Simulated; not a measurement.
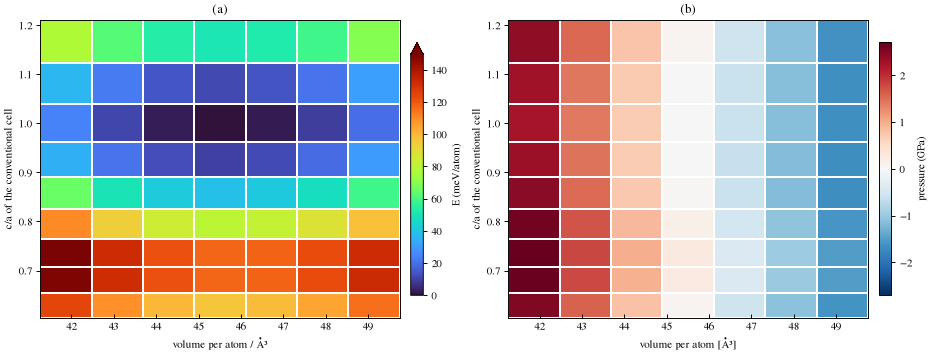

Ac (Fm-3m, No. 225; 1 atom in the cell). The energy is mapped over volume and the cell's shape. Coordinates scanned: (1) volume per atom; (2) c/a of the conventional cell. Nothing is relaxed (symmetry fixes all fractional coordinates). Grid: 7 × 9 points. Points are written as (first, second). All energies are given in meV/atom relative to the lowest grid point. All numbers below come from DFT PBE, scalar-relativistic, plane waves, PAW. Settings: cutoff 600 eV, k-mesh 16×16×16, gaussian smearing 0.15 eV, no spin polarisation.

Panel (a) is the energy and panel (b) the computed pressure on the same grid.

Drawn: one coloured cell a grid point, one colour for all values above the top of the scale.

How does the pressure vary over the map, and what is it at the lowest grid point?

Answer. It runs from −1.67 GPa at (49.15 Å³, 0.926) to 2.70 GPa at (41.87 Å³, 0.734). At the lowest grid point, (45.51 Å³, 1.000) [fcc], it is 0.02 GPa. The pressure is minus the slope of the energy with volume, so it vanishes at the true minimum, which need not be a grid point.

Time and hardware: the run behind this took 9.5 min on 2 threads of Arm Neoverse V2. The command was `dft run input.yaml --threads 2 --pin off --max-ram 5120MiB --backend cpu --events-out ev --progress --plain --runs-dir out`. The host was shared, and the program was a development build.
